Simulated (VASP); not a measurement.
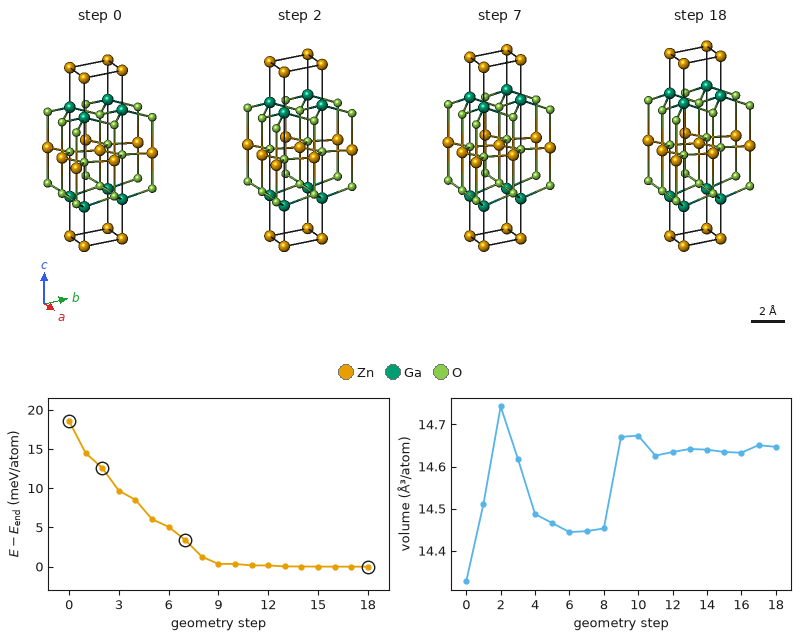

Frames of a relaxation of crystalline Zn2Ga2O3 (a generated structure, set up in P-6m2), marked on the history of the run. A ball-and-stick model of the cell of the calculation, seen slightly off an axis.

The run lets cell and atoms move.

Computed with Kohn-Sham DFT of a periodic cell, PBE, VASP PAW PBE potentials, recommended in VASP 6.6.1.

Input file:
```
PREC     = Accurate       # precision mode
ENCUT    = 520            # plane-wave cutoff, eV
EDIFF    = 1E-6           # SCF threshold, eV
ISMEAR   = 0              # smearing method
SIGMA    = 0.1            # smearing width, eV
LREAL    = F              # projectors in reciprocal space
LASPH    = T              # aspherical terms in the spheres
NELM     = 120            # most SCF steps
ALGO     = Normal         # electronic algorithm
ISIF     = 3              # what is computed and relaxed
LWAVE    = F              # write WAVECAR
LCHARG   = F              # write CHGCAR
GGA      = PE             # functional
IBRION   = 2              # ionic algorithm
NSW      = 90             # ionic steps
EDIFFG   = -0.01          # ionic threshold
KPAR     = 4
```

Command:
```bash
cat potpaw_PBE.64/Zn/POTCAR potpaw_PBE.64/Ga_d/POTCAR potpaw_PBE.64/O/POTCAR > POTCAR
mpirun -np 4 vasp_std > vasp.out
```

> Describe the path.

Over 18 geometry steps the energy falls by 18.6 meV per atom. The largest force component goes from 0.13 to 0.0098 eV/Å. Pressure: 0.99 GPa at the start and −0.02 GPa at the end. The largest moves relative to the cell, 0.20 Å, are those of Ga atoms. Largest moves by element: Ga 0.20 Å, O 0.10 Å. Zn stays in place. The volume changes by +2.2 %, with a = b 3.315 → 3.219 Å (−2.9 %), c 10.539 → 11.424 Å (+8.4 %). Near-neighbour distances that change, for instance: O–Zn 2.235 → 2.522 Å, O–Zn 1.914 → 1.859 Å, Ga–O 1.994 → 1.987 Å. Bond angles that change, for instance: Ga–O–Ga 112.4° → 108.2°, O–Ga–O 112.4° → 108.2°. The space group stays P-6m2 (No. 187). From step 0 to 2: volume +2.9 %, energy −6.0 meV per atom. From step 2 to 7: Ga atoms move most (0.11 Å), volume −2.0 %, energy −9.2 meV per atom. From step 7 to 18: O atoms move most (0.09 Å), volume +1.4 %, energy −3.4 meV per atom.

```
step  E − E(0), meV/atom  largest force component, eV/Å  pressure, GPa  volume, Å³/atom
   0                0.00                         0.1261           0.99           14.328
   1               -4.09                         0.1922          -0.23           14.511
   2               -5.98                         0.2530          -1.55           14.743
   3               -8.89                         0.3388          -0.63           14.619
   4              -10.05                         0.4205           0.38           14.487
   5              -12.53                         0.2357           0.18           14.466
   6              -13.49                         0.3301           0.05           14.445
   7              -15.17                         0.2540           0.16           14.447
   8              -17.30                         0.0638           0.60           14.453
   9              -18.23                         0.0557          -0.26           14.671
  10              -18.23                         0.0572          -0.33           14.674
  11              -18.41                         0.1051           0.22           14.626
  12              -18.43                         0.0965           0.10           14.635
  13              -18.55                         0.0450          -0.07           14.642
  14              -18.56                         0.0250          -0.02           14.640
  15              -18.57                         0.0154           0.04           14.635
  16              -18.57                         0.0133           0.07           14.633
  17              -18.58                         0.0083          -0.07           14.651
  18              -18.58                         0.0098          -0.02           14.647
```

Limits of the set-up: without a dispersion correction the spacing of layers or molecules that only dispersion holds together is unreliable.

The PBE cell relaxation behind this (7 atoms in its input) took 9.2 min of wall time on 4 MPI ranks of Intel Xeon Platinum 8488C (Sapphire Rapids). The host was shared with other jobs.
